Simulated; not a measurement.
Phonon calculation, with input and output: GaFeO$_{3}$ (part 2 of 2)

The same run, continued: GaFeO$_{3}$ (R3c, 10 atoms in the cell); DFT PBE, scalar-relativistic, plane waves, PAW, spin-polarised; cutoff 420 eV, 6×6×6 k-mesh, Gaussian smearing of 0.02 eV, collinear spins. The structure was made by a generator, so it may or may not be a known phase.

Geometry of the input (Å; fractional positions):
```
2.5342  1.4631  4.5632
-2.5342  1.4631  4.5632
0.0000  -2.9263  4.5632
Ga 0.1453  0.1453  0.1453
Ga 0.6453  0.6453  0.6453
Fe 0.3565  0.3565  0.3565
Fe 0.8565  0.8565  0.8565
O  0.5525  0.9446  0.2511
O  0.4446  0.0525  0.7511
O  0.9446  0.2511  0.5525
O  0.2511  0.5525  0.9446
O  0.0525  0.7511  0.4446
O  0.7511  0.4446  0.0525
```

### Output, continued
```
  k-point 1 ↑: bands = ["-79.7514", "-75.2881", "-45.7581", "-45.7445", "-45.7445", "-41.3994", "-41.3933", "-41.3933", "-9.1462", "-7.6799", "-7.6121", "-7.5572", "-7.4729", "-7.4629", "-3.6228", "-3.6071", "-3.4765", "-3.4741", "-3.4588", "-3.4352", "-3.4231", "-3.4109", "-2.9416", "-2.9303", "2.1455", "3.8416", "4.1127", "4.6996", "4.8464", "5.0258", "5.2534", "5.5748", "5.9014", "6.3677", "6.5926", "7.1780", "7.2593", "7.4181", "7.6090", "7.7249", "8.2841", "8.4402", "8.6020", "8.7441", "8.8329", "9.8930", "10.1368", "11.3748", "11.5619", "11.6578", "12.8558", "13.0159", "13.3169", "16.7175", "17.8845", "18.4890", "19.8765", "20.0186", "20.5476", "20.9226", "21.5562", "21.7524"]
  k-point 2 ↑: bands = ["-79.7514", "-75.2881", "-45.7581", "-45.7446", "-45.7445", "-41.3994", "-41.3933", "-41.3933", "-8.8405", "-7.9798", "-7.6376", "-7.5570", "-7.5072", "-7.4915", "-3.5824", "-3.5405", "-3.4944", "-3.4702", "-3.4495", "-3.4425", "-3.3895", "-3.3394", "-3.0940", "-3.0630", "2.4606", "3.3787", "4.4042", "4.6259", "4.8874", "5.0687", "5.4411", "5.6621", "6.1543", "6.2974", "6.8495", "7.1589", "7.2900", "7.4302", "7.6156", "7.7160", "8.0507", "8.2961", "8.4443", "8.5195", "8.7169", "9.8759", "10.1867", "11.3781", "11.4552", "11.6305", "12.7641", "12.9522", "14.3771", "16.2481", "17.7512", "18.8036", "19.2507", "20.0886", "20.8220", "20.9947", "21.5538", "21.7629"]
  k-point 111 ↓: bands = ["-79.7514", "-75.2881", "-45.7581", "-45.7445", "-45.7445", "-41.3994", "-41.3934", "-41.3934", "-8.5400", "-8.4395", "-7.5807", "-7.5807", "-7.4729", "-7.4729", "-3.4860", "-3.4860", "-3.4825", "-3.4825", "-3.4733", "-3.4688", "-3.2551", "-3.2551", "-3.2433", "-3.2433", "3.4912", "3.5535", "4.6680", "4.6680", "5.0241", "5.0241", "5.2520", "5.6041", "5.8969", "5.8969", "6.6020", "6.6020", "6.9539", "7.0903", "7.8396", "7.8601", "7.8601", "8.1899", "8.1899", "8.5743", "8.5743", "10.2637", "10.2637", "11.2346", "11.6270", "11.6270", "12.8540", "12.8540", "15.2787", "15.3141", "18.3192", "18.3690", "20.7828", "20.7828", "20.8449", "20.8449", "21.0087", "21.8132"]
--- Phonons (Γ-DFPT): 14 representative perturbations + reference, on 112 of 216 k-points (Σ response iterations 61) ---
  k mesh reduced under 1 symmetry operation, with k and −k counted as one. Each operation leaves every solved perturbation unchanged. A smaller set is not considered because the run solves the response to a homogeneous field
  ASR residual: 4.020e-4 → 0.000e0 eV/Å²; symmetrization residual: 1.954e-5 eV/Å²
  ASR residual per site (eV/Å²): 3.26e-5 2.75e-5 4.02e-4 8.16e-5 5.79e-5 7.22e-5 5.79e-5 5.79e-5 7.95e-5 7.91e-5
  Γ frequencies (cm⁻¹): 0.00 0.00 0.00 138.33 196.53 196.53 203.45 223.49 223.49 261.93 261.93 268.33 285.23 285.23 294.64 294.64 308.64 371.32 371.32 411.12 411.12 418.11 477.31 481.55 481.55 491.99 522.58 586.48 586.48 604.64
  ε∞ (high-frequency dielectric tensor):
       11.416433     0.000000     0.000000
        0.000000    11.416433     0.000000
        0.000000     0.000000    11.421935
  ε⁰ (static dielectric tensor: ions relaxed, cell fixed):
       27.205413     0.000000    -0.000000
        0.000000    27.205413     0.000000
       -0.000000     0.000000    27.933166
  ε⁰ − ε∞ (ionic part):
       15.788980     0.000000    -0.000000
        0.000000    15.788980     0.000000
       -0.000000     0.000000    16.511232
  softest optical mode at Γ: 138.33 cm⁻¹; the repairs (sum rule, projections) moved no ω² at Γ by more than (3.49 cm⁻¹)²
  Born effective charges Z* (e; rows j = field, columns β = displacement):
    site 0:
         3.61094   -0.46743    0.00000
         0.46743    3.61094   -0.00000
        -0.00000   -0.00000    3.37599
    site 1:
         3.61139    0.46724   -0.00000
        -0.46724    3.61139   -0.00000
         0.00000   -0.00000    3.37461
    site 2:
         4.18475   -0.40499    0.00000
         0.40499    4.18475   -0.00000
        -0.00000   -0.00000    3.57051
    site 3:
         4.18339    0.40514   -0.00000
        -0.40514    4.18339   -0.00000
         0.00000   -0.00000    3.57298
    site 4:
        -2.80112   -0.38578    0.14888
        -0.13559   -2.39482    0.47329
         0.33206    0.86336   -2.31632
    site 5:
        -2.80133    0.38643   -0.14898
         0.13622   -2.39637    0.47363
        -0.33203    0.86212   -2.31504
    site 6:
        -2.27063   -0.17068    0.33545
         0.07950   -2.92531   -0.36558
         0.58166   -0.71925   -2.31632
    site 7:
        -2.72216    0.18118   -0.48432
         0.43137   -2.47378   -0.10772
        -0.91372   -0.14411   -2.31632
    site 8:
        -2.72393   -0.18091    0.48466
        -0.43112   -2.47378   -0.10779
         0.91263   -0.14351   -2.31504
    site 9:
        -2.27130    0.16980   -0.33568
        -0.08042   -2.92641   -0.36583
        -0.58060   -0.71860   -2.31504
  Z* charge neutrality: 1.404e-2 e pre-enforcement
  solved inside a basis spanned on kpoints, on 6×6×6 k-points, its susceptibility summed on 10×10×10: ε∞ is read to err by 5.8e-2, Z* by 2.7e-2 e (field_mesh: kpoints solves on kpoints); Z* is corrected for what the basis lacks
  optical modes at Γ without the LO–TO term, one row a degenerate level:
      ω (cm⁻¹)  modes    IR ((D/Å)²/amu)
        138.33      1             0.0000
        196.53      2             3.4539
        203.45      1             2.1685
        223.49      2             0.0929
        261.93      2             2.0173
        268.33      1            45.1482
        285.23      2            17.0173
        294.64      2            57.2233
        308.64      1             0.0000
        371.32      2             1.6903
        411.12      2            81.7208
        418.11      1             0.0000
        477.31      1            19.4557
        481.55      2             3.3899
        491.99      1             5.0972
        522.58      1             0.0000
        586.48      2             1.2698
        604.64      1             0.0000
  optical modes at Γ + LO–TO along q̂ = [1.0000, 0.0000, 0.0000]:
      ω (cm⁻¹)  modes    IR ((D/Å)²/amu)
        138.33      1             0.0000
        196.53      1             1.7270
        199.06      1             0.1686
        203.45      1             2.1685
        223.49      1             0.0464
        223.55      1             0.0040
        261.93      1             1.0087
        262.53      1             0.0286
        268.33      1            45.1482
        285.23      1             8.5086
        287.20      1             0.0360
        294.64      1            28.6116
        308.64      1             0.0000
        338.12      1             4.7832
        371.32      1             0.8452
        372.29      1             0.1748
        411.12      1            40.8604
        418.11      1             0.0000
        477.31      1            19.4557
        477.44      1             2.3988
        481.55      1             1.6949
        491.99      1             5.0972
        522.58      1             0.0000
        540.73      1            68.0685
        586.48      1             0.6349
        590.17      1             8.2753
        604.64      1             0.0000
  optical modes at Γ + LO–TO along q̂ = [0.0000, 1.0000, 0.0000]:
      ω (cm⁻¹)  modes    IR ((D/Å)²/amu)
        138.33      1             0.0000
        196.53      1             1.7270
        199.06      1             0.1686
        203.45      1             2.1685
        223.49      1             0.0464
        223.55      1             0.0040
        261.93      1             1.0087
        262.53      1             0.0286
        268.33      1            45.1482
        285.23      1             8.5086
        287.20      1             0.0360
        294.64      1            28.6116
        308.64      1             0.0000
        338.12      1             4.7832
        371.32      1             0.8452
        372.29      1             0.1748
        411.12      1            40.8604
        418.11      1             0.0000
        477.31      1            19.4557
        477.44      1             2.3988
        481.55      1             1.6949
        491.99      1             5.0972
        522.58      1             0.0000
        540.73      1            68.0685
        586.48      1             0.6349
        590.17      1             8.2753
        604.64      1             0.0000
  optical modes at Γ + LO–TO along q̂ = [0.0000, 0.0000, 1.0000]:
      ω (cm⁻¹)  modes    IR ((D/Å)²/amu)
        138.33      1             0.0000
        196.53      2             3.4539
        205.86      1             0.1296
        223.49      2             0.0929
        261.93      2             2.0173
        285.23      2            17.0173
        294.64      2            57.2233
        308.64      1             0.0000
        361.84      1            18.7594
        371.32      2             1.6903
        411.12      2            81.7208
        418.11      1             0.0000
        481.55      2             3.3899
        488.58      1             0.4754
        522.58      1             0.0000
        550.85      1            52.5053
        586.48      2             1.2698
        604.64      1             0.0001
--- Löwdin populations: 10 sites ---
  site symbol       q [e]    m [muB]
     0     Ga     12.1240    -0.0066
     1     Ga     12.1239     0.0066
     2     Fe     14.5054    -3.7050
     3     Fe     14.5054     3.7050
     4      O      6.7275     0.0879
     5      O      6.7275    -0.0879
     6      O      6.7275     0.0879
     7      O      6.7275     0.0879
     8      O      6.7275    -0.0879
     9      O      6.7275    -0.0879
  spilling = 0.004003 (of n_electrons = 94.000000)
```

### File populations.tsv
```
# site	symbol	l	j	q_up	q_dn
# orbitals = lowdin
# n_electrons = 94.000000
# spilling = 0.004003
0	Ga	0_4S	-	0.391895	0.393427
0	Ga	1_4P	-	0.671276	0.675490
0	Ga	2_3D	-	4.995527	4.996348
1	Ga	0_4S	-	0.393418	0.391888
1	Ga	1_4P	-	0.675491	0.671279
1	Ga	2_3D	-	4.996347	4.995526
2	Fe	0_3S	-	0.990270	0.989528
2	Fe	0_4S	-	0.199676	0.214308
2	Fe	1_3P	-	2.997123	2.997206
2	Fe	2_3D	-	1.213140	4.904185
3	Fe	0_3S	-	0.989528	0.990270
3	Fe	0_4S	-	0.214308	0.199676
3	Fe	1_3P	-	2.997206	2.997123
3	Fe	2_3D	-	4.904190	1.213139
4	O	0_2S	-	0.875171	0.869770
4	O	1_2P	-	2.532544	2.450001
5	O	0_2S	-	0.869771	0.875172
5	O	1_2P	-	2.449998	2.532542
6	O	0_2S	-	0.875171	0.869770
6	O	1_2P	-	2.532544	2.450001
7	O	0_2S	-	0.875171	0.869770
7	O	1_2P	-	2.532544	2.450001
8	O	0_2S	-	0.869771	0.875172
8	O	1_2P	-	2.449998	2.532542
9	O	0_2S	-	0.869771	0.875172
9	O	1_2P	-	2.449998	2.532542
```

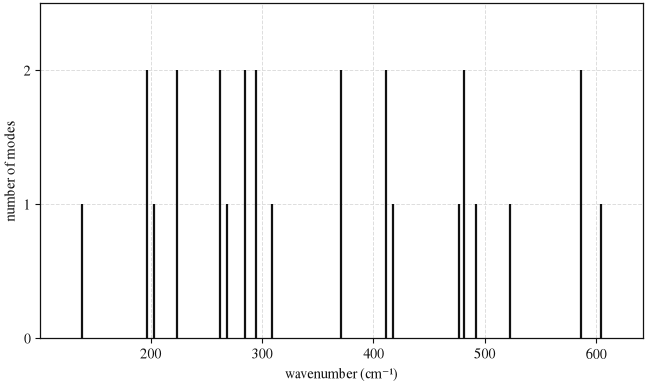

Optical phonons at the zone centre (no LO–TO term); neighbouring modes closer than 3 cm⁻¹ are counted in one stick. 27 modes from 138 to 605 cm⁻¹, none imaginary.

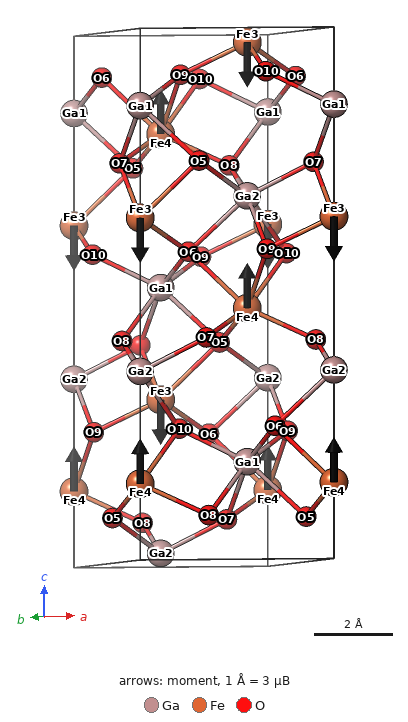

Magnetic moments of the sites as black arrows (ball-and-stick view of the cell 3 times as large as that of the calculation, set on its symmetry axes, seen at an oblique angle; atoms are numbered from 1 in the order of the input); small moments hardly show. The run is collinear, so the axis drawn is arbitrary. Site moments: Fe4 (3.50 μB); Fe3 (−3.50 μB); O6, O9, O10 (−0.06 μB); O5, O7, O8 (0.06 μB). They are counted near the atoms and needn't add up to the moment of the cell.

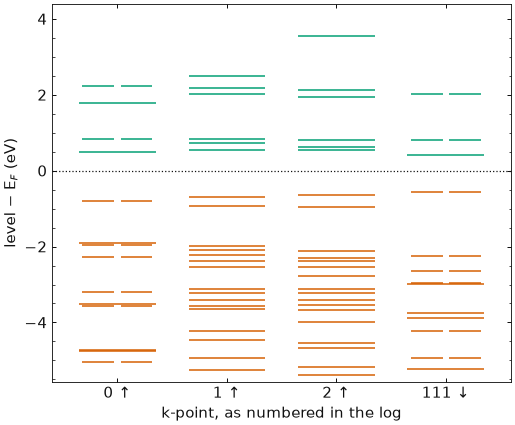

Kohn–Sham levels near the Fermi level (dotted) at the few k-points that the log prints; levels within 0.02 eV of each other stand side by side. Among these points the highest filled and lowest empty levels are 0.97 eV apart; the gap on the full mesh, 0.81 eV, has an edge at a point that isn't printed.

### Key numbers

```tsv
quantity	value
outcome	converged
space group (tolerance 0.01 Å)	R3c (161)
electrons treated	94
free energy	−19931.7169 eV
Fermi energy	10.831 eV
gap on the k-point mesh	0.81 eV
net moment of the cell	0.00 μB
integrated absolute moment	8.22 μB
ε∞ (xx, yy, zz)	11.42, 11.42, 11.42
Born charges (mean of the diagonal)	Fe3, Fe4 (3.98 e); Ga1, Ga2 (3.53 e); all 6 O atoms (−2.50 e)
wall time	13 min (CPU time 48 min)
peak memory	4.5 GiB
```

Semilocal DFT without U tends to delocalise the d electrons of such compounds and to underestimate the gap.

Hardware used: 4 threads of Intel Xeon at 2.6 GHz (Ice Lake). The host was shared with other jobs. The program was a development build.
